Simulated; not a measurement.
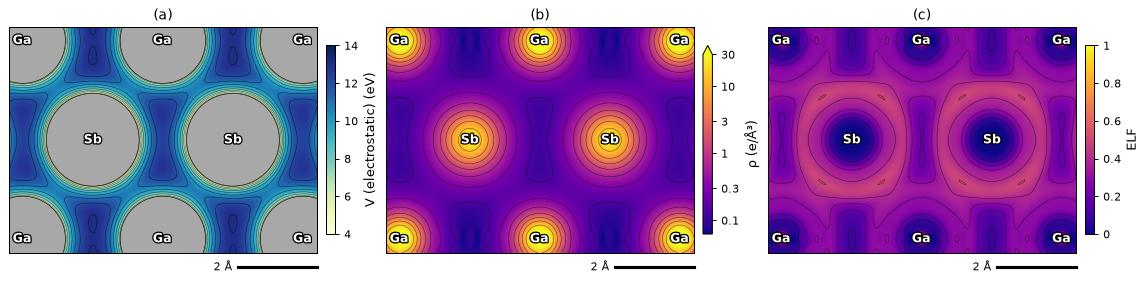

The picture shows: GaSb. (a) electrostatic potential energy of an electron; (b) valence electron density; (c) ELF on the (011̄) plane of the conventional cell. Grey discs cover the atomic cores in the potential map.

Space group Pm-3m; started from the CsCl prototype, which need not be the ambient phase.

Level of theory: DFT, r2SCAN, plane waves, PAW.

Core electrons are frozen (PAW), and the valence fields are smoothed inside the atomic spheres.

```xyz
2
Lattice="3.5818 0.0000 0.0000 0.0000 3.5818 0.0000 0.0000 0.0000 3.5818" Properties=species:S:1:pos:R:3 pbc="T T T"
Ga    0.0000    0.0000    0.0000
Sb    1.7909    1.7909    1.7909
```

> What do the fields say about this system?

The section cuts through Ga and Sb sites. Ga–Sb (3.10 Å): the density is about 0.19 e/Å³ at the midpoint; the ELF is about 0.45 at the midpoint. Between the atoms the lowest density in this plane is 0.06 e/Å³. The features right at Ga lie inside the PAW spheres, where the map follows smoothed inner orbitals and isn't to be read closely. Outside the cores the potential energy rises away from the atoms and is highest about 1.8 Å from the nearest atoms; its zero is arbitrary.

The r2SCAN single point behind this (2 atoms in its input) needed 2.4 s on 4 threads of Arm Neoverse N1, with a peak memory of 0.41 GiB. Command: `dft run input.yaml --threads 4 --pin off --max-ram 3686MiB --backend cpu --events-out ev --progress --plain --runs-dir out`. The host was shared, and the program was a development build.
